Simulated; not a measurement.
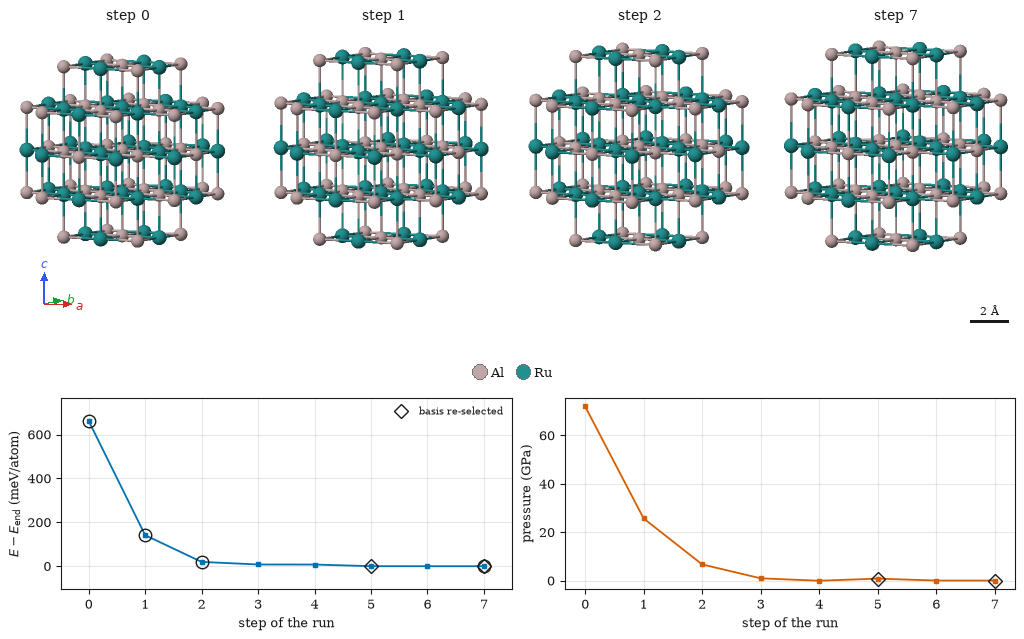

Frames of a relaxation of crystalline AlRu (a generated structure, set up in Fm-3m) (coarse preliminary run), marked on the history of the run. The picture is a ball-and-stick view of the conventional cell (4 times the calculation's cell), seen from a free direction. Lengths and directions refer to the drawn axes.

Theory: DFT PBE, scalar-relativistic, plane waves, PAW.

The input:
```yaml
crystal:
  lattice:
    - [0.0, 2.27241408, 2.27241408]
    - [2.27241408, 0.0, 2.27241408]
    - [2.27241408, 2.27241408, 0.0]
  atoms:
    - { symbol: Al, position: [0.5, 0.5, 0.5] }
    - { symbol: Ru, position: [0.0, 0.0, 0.0] }
basis:
  ecutwfc: 420
kpoints:
  mp_grid: { grid: [6, 6, 6] }
hamiltonian:
  xc: pbe
scf:
  occupations: { method: gaussian, width: 0.1 }
  lower_state_search: "off"
output:
  forces: true
  stress: true
  eigenvalues: true
relax:
  adjacent_minimum: "off"
  f_tol: 0.04
  max_steps: 70
  cell: { stress_tol: 0.4 }
```

Command:
```bash
dft run input.yaml --threads 1 --pin off --max-ram 2560MiB --backend cpu --events-out ev --progress --plain --runs-dir out
```

Q: Describe the path.

A: No atom moves by more than 0.005 Å relative to the cell. Cell: a = b = c 4.545 → 4.985 Å (+9.7 %). Volume +31.9 %. Near-neighbour distances that change, for instance: Al1–Ru2 2.272 → 2.492 Å. The space group stays Fm-3m (No. 225). Over 5 accepted moves (7 points after the start) the energy falls by 662 meV per atom. All forces vanish by symmetry, so only the cell relaxes. Pressure: 71.98 GPa at the start and 0.08 GPa at the end. At 2 points the geometry stayed and the basis and grid were re-selected for the new cell (energy shift of 7.5 meV per atom at most each time). Cost: 5.8 s on 1 thread of Intel(R) Xeon(R) Platinum 8259CL CPU @ 2.50GHz (Skylake/Cascade Lake), on a shared host, peak memory 0.35 GiB. From step 0 to 1: volume +15.3 %, energy −520 meV per atom. From step 1 to 2: volume +9.3 %, energy −122 meV per atom. From step 2 to 7: volume +4.6 %, energy −19.7 meV per atom.
